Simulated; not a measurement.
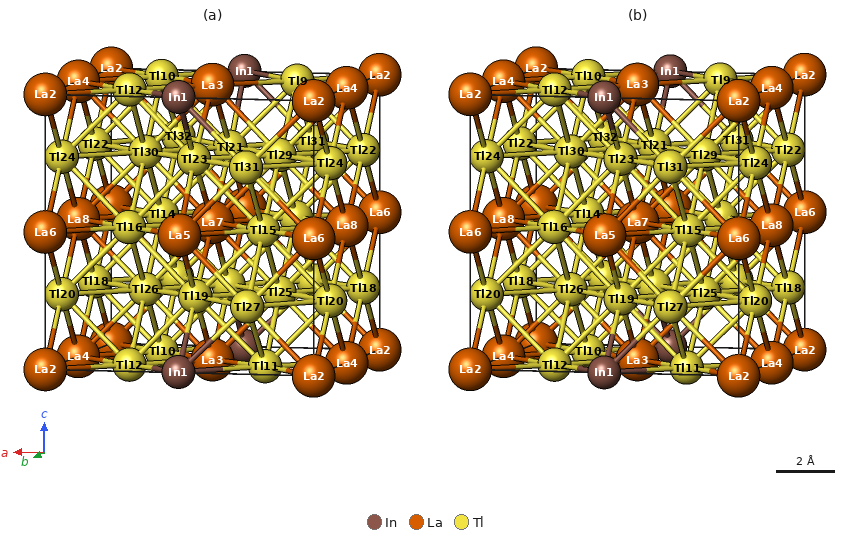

The structure of a defect cell of composition La7Tl24In before (left) and after (right) a relaxation, at one scale.

A ball-and-stick model of the cell of the calculation, seen from a free direction.

Atoms near the defect were shaken at random by about 0.05 Å in each direction, so part of the fall in energy undoes that.

Level of theory: DFT PBEsol, scalar-relativistic, plane waves, PAW.

Input file:
```yaml
crystal:
  lattice:
    - [0.0, 0.0, -9.5933497621]
    - [0.0, -9.5933497621, 0.0]
    - [-9.5933497621, 0.0, 0.0]
  atoms:
    - { symbol: In, position: [0.5040475608, -0.0014553473, 0.0022960791] }
    - { symbol: La, position: [1.0, 0.0, 0.0] }
    - { symbol: La, position: [0.5, 0.5, 0.0] }
    - { symbol: La, position: [1.0, 0.5, 0.0] }
    - { symbol: La, position: [0.5, 0.0, 0.5] }
    - { symbol: La, position: [1.0, 0.0, 0.5] }
    - { symbol: La, position: [0.5, 0.5, 0.5] }
    - { symbol: La, position: [1.0, 0.5, 0.5] }
    - { symbol: Tl, position: [0.2472798324, 0.2425819873, -0.0045177388] }
    - { symbol: Tl, position: [0.7517603993, 0.2475499716, 0.0013338339] }
    - { symbol: Tl, position: [0.2421530773, 0.7508978359, 0.0059900799] }
    - { symbol: Tl, position: [0.7477597465, 0.7508357222, 4.435e-07] }
    - { symbol: Tl, position: [0.25, 0.25, 0.5] }
    - { symbol: Tl, position: [0.75, 0.25, 0.5] }
    - { symbol: Tl, position: [0.25, 0.75, 0.5] }
    - { symbol: Tl, position: [0.75, 0.75, 0.5] }
    - { symbol: Tl, position: [0.5019728395, 0.2480970431, 0.2489186392] }
    - { symbol: Tl, position: [1.0, 0.25, 0.25] }
    - { symbol: Tl, position: [0.502228157, 0.7503557763, 0.2540998644] }
    - { symbol: Tl, position: [1.0, 0.75, 0.25] }
    - { symbol: Tl, position: [0.4974276326, 0.2427622279, 0.7491948336] }
    - { symbol: Tl, position: [1.0, 0.25, 0.75] }
    - { symbol: Tl, position: [0.5070940199, 0.75163069, 0.7535226969] }
    - { symbol: Tl, position: [1.0, 0.75, 0.75] }
    - { symbol: Tl, position: [0.25, 0.5, 0.25] }
    - { symbol: Tl, position: [0.75, 0.5, 0.25] }
    - { symbol: Tl, position: [0.2481958619, 0.9978823842, 0.2462185643] }
    - { symbol: Tl, position: [0.7542059865, 1.0053682977, 0.2478328836] }
    - { symbol: Tl, position: [0.25, 0.5, 0.75] }
    - { symbol: Tl, position: [0.75, 0.5, 0.75] }
    - { symbol: Tl, position: [0.2522911435, 0.9991150237, 0.7518552626] }
    - { symbol: Tl, position: [0.7488996193, 1.0043678026, 0.759414798] }
basis:
  ecutwfc: 420
  xc_grid: 2
kpoints:
  mp_grid: { grid: [2, 2, 2], shift: [0.5, 0.5, 0.5] }
hamiltonian:
  xc: pbesol
scf:
  occupations: { method: gaussian, width: 0.05 }
output:
  forces: true
  stress: false
  eigenvalues: true
  write_density: true
  write_potential: true
  elf: true
  volumetric_format: npy
relax:
  adjacent_minimum: "off"
  f_tol: 0.03
  max_steps: 40
```

Run as
```bash
dft run input.yaml --threads 8 --pin off --max-ram 14336MiB --backend cpu --events-out ev --progress --plain --runs-dir out
```

### Describe what moved and what it gained.

Tl11 moves most: 0.13 Å roughly along [3 1 −1]. Largest moves by element: Tl 0.13 Å, In 0.04 Å, La 0.01 Å. The cell stays as it was. Near-neighbour distances that change, for instance: Tl11–Tl23 3.511 → 3.339 Å, Tl11–Tl19 3.448 → 3.329 Å, In1–Tl11 3.458 → 3.341 Å, Tl11–Tl20 3.298 → 3.410 Å. The energy falls by 0.102 eV per cell of the calculation in 2 geometry steps. Largest force component: 0.35 eV/Å at the start, 0.0087 eV/Å at the end. Cost: 69 s on 8 threads of Arm Neoverse V2, on a shared host, peak memory 4 GiB.
